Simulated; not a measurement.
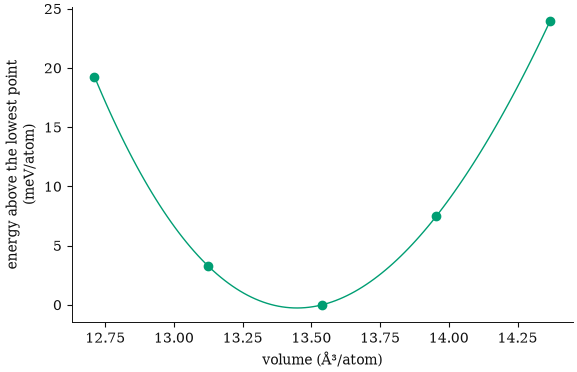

The figure shows the energy above the lowest point against volume for IO₂, space group Fm-3m (No. 225) (one of a set of cubic test structures, which need not be the stable phase).

How it was computed, with a development build: equation of state of a cubic crystal from periodic Kohn-Sham density functional theory without spin, third-order Birch-Murnaghan fit to the free energies; pressure corrected for the finite basis. Level: r2SCAN.

structure type fluorite; atoms in cell 3; space group number 225; lattice centring face-centred primitive; k mesh 11×11×11; occupation method Fermi–Dirac; occupation width 0.1 eV; wave cutoff 700 eV; datasets hard PAW; density tolerance 1e−09 eV; bands 19; density cutoff ratio 4; search for lower states default; xc grid level 2.

From this curve and the settings, what does the calculation give for the pressure at the same points?

The pressure falls from 8.9 GPa at volume 12.71 Å³/atom to −7.9 GPa at 14.37 Å³/atom, and changes sign near 13.45 Å³/atom.

| volume (Å³/atom) | pressure (GPa) |
| --- | --- |
| 12.71 | 8.9 |
| 13.13 | 3.6 |
| 13.54 | −0.9 |
| 13.95 | −4.7 |
| 14.37 | −7.9 |

Caveats: cubic model structure, not the ambient form; pseudopotentials made with PBE, not this functional.
